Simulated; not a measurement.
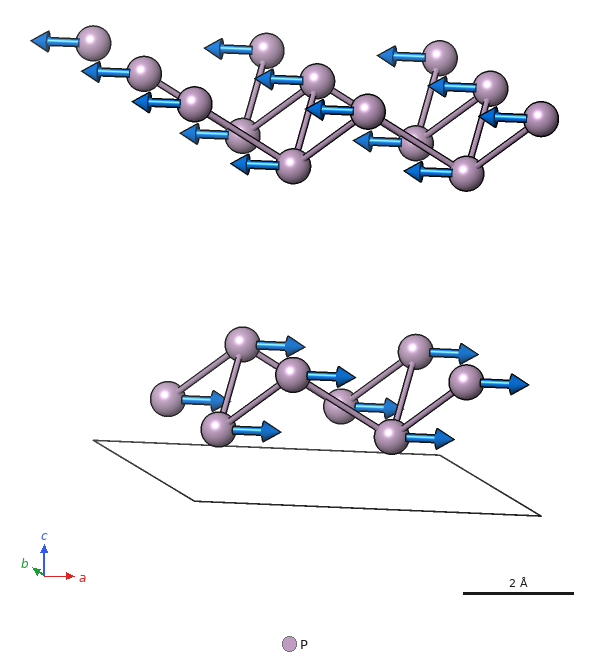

One vibrational mode of a free-standing layer of P (a generated structure) at the zone centre. Displacements are drawn as blue arrows; their common scale and sign are arbitrary. The picture is a ball-and-stick view of the 2 × 2 repeat of the cell, outlined in the plane, without the vacuum, seen slightly off an axis.

Computed with DFT PBE+D3(BJ), scalar-relativistic, plane waves, PAW.

Input file:
```yaml
crystal:
  lattice:
    - [3.2506986977, -2.498e-07, 0.0]
    - [-1.6253491325, 2.8151877772, 0.0]
    - [0.0, 0.0, 36.5048182898]
  atoms:
    - { symbol: P, position: [0.6666666667, 0.3333333333, 0.2209327794] }
    - { symbol: P, position: [0.3333333333, 0.6666666667, 0.1868006684] }
    - { symbol: P, position: [0.6666666667, 0.3333333333, 0.3269401025] }
    - { symbol: P, position: [0.0, 0.0, 0.3610722135] }
  periodic: [true, true, false]
basis:
  ecutwfc: 420
kpoints:
  mp_grid: { grid: [9, 9, 1] }
hamiltonian:
  xc: pbe
  dispersion: d3bj
scf:
  occupations: { method: fixed }
output:
  eigenvalues: true
phonons:
  method: dfpt
  eigenvectors: true
  qmesh: [3, 3, 1]
  temperatures: { t_max: 1000, t_step: 100 }
  qpath:
    path:
      - [[0.0, 0.0, 0.0], [0.5, 0.0, 0.0], [0.33333333, 0.33333333, 0.0], [0.0, 0.0, 0.0], [0.0, 0.0, 0.5], [0.5, 0.0, 0.5], [0.33333333, 0.33333333, 0.5], [0.0, 0.0, 0.5]]
      - [[0.5, 0.0, 0.5], [0.5, 0.0, 0.0]]
      - [[0.33333333, 0.33333333, 0.5], [0.33333333, 0.33333333, 0.0]]
    npoints: 8
```

Run as
```bash
dft run input.yaml --threads 1 --pin off --max-ram 2048MiB --backend cpu --events-out ev --progress --plain --runs-dir out
```

Frequencies are those without the non-analytic (LO–TO) term.

Question: Give the symmetry, activity and frequency of this mode.

Answer: This is the E_g mode (doubly degenerate; one member of the set is drawn) at 19i cm⁻¹, the lowest optical level, Raman-active by symmetry. All motion is along a of the drawn cell; whole layers move rigidly against one another. The frequency is imaginary, so the structure is unstable against this distortion. Freezing in the drawn pattern lowers the space group from P-3m1 to P-1 (No. 2).

Time and hardware: the PBE+D3(BJ) phonon run behind this took 9.8 min on one thread of Arm Neoverse V1, with a peak memory of 0.98 GiB. The host was shared, so the time is rough. The program was a development build.
